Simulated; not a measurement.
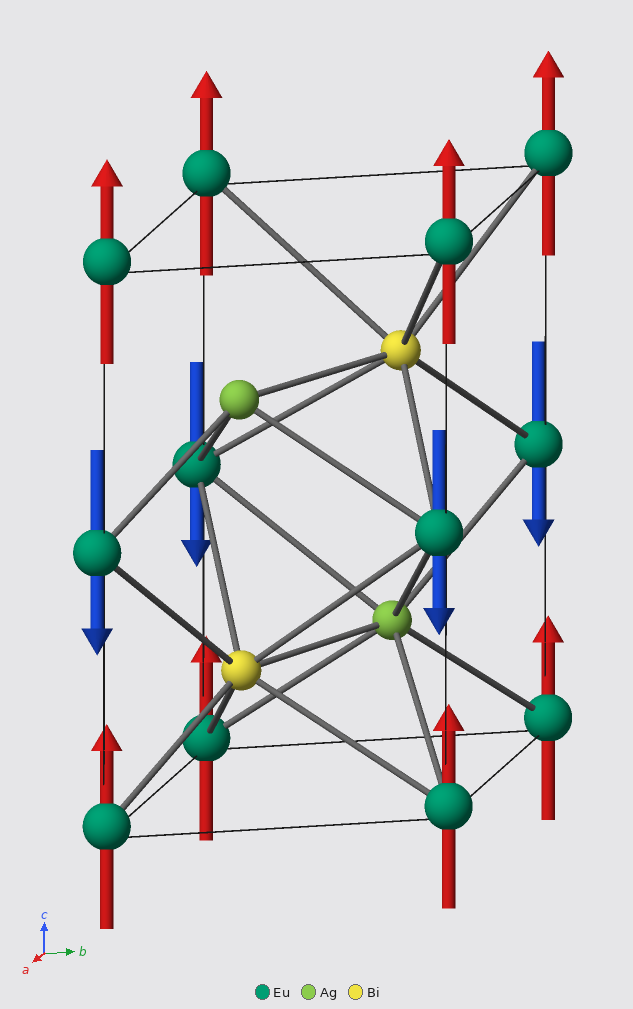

The crystal in a ball-and-stick representation, seen slightly off an axis. The edges of the cell (the run's own, in a reduced setting) are marked. Arrows are the site magnetic moments above 0.25 μB; longer means larger, and red and blue are up and down (without spin-orbit coupling the axis itself is arbitrary).

This is one of several states within 2 meV/atom of each other for EuAgBi. Method used: unnamed code, DFT, PAW plane waves, PBE+U. It ran with a basis cut at 420 eV, k-points about 0.38 Å⁻¹ apart, Fermi-Dirac smearing of 0.027 eV, U_eff = 6.57 eV on Eu f, collinear spins.

Classify the order and state the moments.

Antiferromagnetic (within this cell). Site moments: 1 Eu +6.9 μB and 1 Eu −7.0 μB. The net spin moment of the whole cell is 0.0 μB.

The structure is a known structure type with the cell strained and the atoms shaken on purpose; no relaxation was done. It went into a calculation with the program.

At this level of theory the cell isn't at rest (force components up to 1.5 eV/Å), so its distances can differ from those at equilibrium, the more so the softer the solid, and its magnetic state may change on relaxation.

Cost: the run behind this (6 atoms in its input) took 78 s (wall time) on one thread (processor not recorded). The program was a development build.
